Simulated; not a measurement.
# FePbO₃: what the fields show

Input

```
crystal:
  lattice:
    - [5.5282066989, 0.0, 0.0]
    - [-2.7641033494, 4.7875674386, 0.0]
    - [0.0, 0.0, 4.7950809428]
  atoms:
    - { symbol: Fe, position: [0.0, 0.0, 0.0], spin: 1.74 }
    - { symbol: Fe, position: [0.0, 0.0, 0.5], spin: 1.74 }
    - { symbol: Pb, position: [0.3333333333, 0.6666666667, 0.75] }
    - { symbol: Pb, position: [0.6666666667, 0.3333333333, 0.25] }
    - { symbol: O, position: [0.1523750285, 0.304750057, 0.25] }
    - { symbol: O, position: [0.8476249715, 0.1523750285, 0.75] }
    - { symbol: O, position: [0.695249943, 0.8476249715, 0.25] }
    - { symbol: O, position: [0.8476249715, 0.695249943, 0.75] }
    - { symbol: O, position: [0.1523750285, 0.8476249715, 0.25] }
    - { symbol: O, position: [0.304750057, 0.1523750285, 0.75] }
basis:
  ecutwfc: 420
kpoints:
  mp_grid: { grid: [6, 6, 6] }
hamiltonian:
  xc: pbe
scf:
  occupations: { method: gaussian, width: 0.1 }
output:
  forces: true
  stress: true
  eigenvalues: true
  populations: true
  write_density: true
  write_potential: true
  elf: true
  volumetric_format: npy
magnetization:
  spin_polarized: true
relax:
  adjacent_minimum: "off"
  f_tol: 0.01
  max_steps: 80
  cell: { stress_tol: 0.05 }
```

Run with:

```sh
dft run input.yaml --threads 1 --pin off --max-ram 2560MiB --backend cpu --events-out ev --progress --plain --runs-dir out
```

Below, planes, directions and counts refer to the conventional cell (a = 5.52 Å, b = 5.52 Å, c = 4.81 Å, α = 90.00°, β = 90.00°, γ = 120.00°).

The fields are those of the run's last geometry, not of the input's.

Space group P6₃/mmc; a generated structure, not necessarily the stable one; spin-polarised.

The calculation used an electronic-structure code, DFT PBE, scalar-relativistic, plane waves, PAW.

In a PAW calculation such maps are meaningful between the atoms, not at the nuclei.

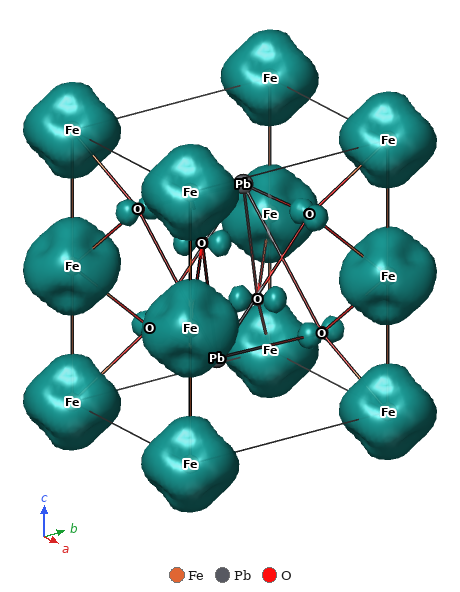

Figure 1. Isosurface of the spin density at +0.15 e/Å³ (teal), seen slightly off an axis. Sticks mark near contacts.

Where is the spin, and how is it ordered?

The largest spin moments sit on Fe: +1.6 μB (×2) in one cell of 10 atoms, with smaller moments on other sites: O (up to +0.07 μB): parallel moments (a ferromagnetic arrangement) in this solution. The cell of the calculation (10 atoms) carries 4.0 μB of net spin moment.

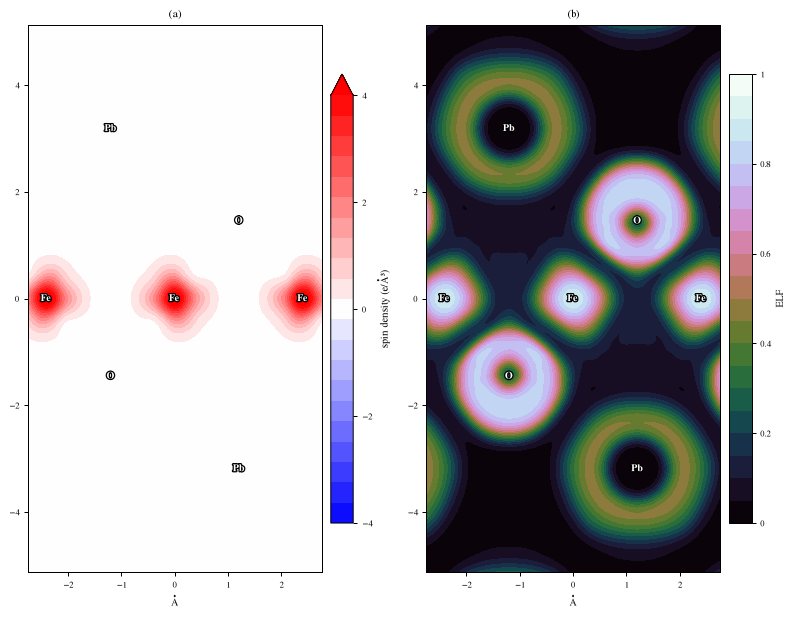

Figure 2. (a) magnetisation density (up minus down); (b) electron localisation function on the (110) plane of the conventional cell.

What does the map show?

- The section cuts through Fe, Pb and O sites.
- Fe–O (1.89 Å): the ELF peaks at about 0.80 in the valence shell of O, 0.6 Å from its nucleus, and is about 0.25 at the midpoint (no localised pair shows between them).
- Fe–Fe (2.40 Å): the ELF is about 0.15 at the midpoint (no localised pair shows between them).
- Pb–O (2.96 Å): the ELF is about 0.10 at the midpoint (no localised pair shows between them).
- The features right at Fe lie inside the PAW spheres, where the map follows smoothed inner orbitals and isn't to be read closely.

Does the calculation give a band gap?

It has no gap at the Fermi level in this calculation; for some compounds with open d or f shells that is a failure of the functional, or of the magnetic order tried, and not a property.

The PBE cell relaxation behind this (10 atoms in its input) took 2.3 min of wall time on one thread of Intel Xeon Platinum 8488C (Sapphire Rapids), with a peak memory of 0.7 GiB. The host was shared with other jobs. The program was a development build.
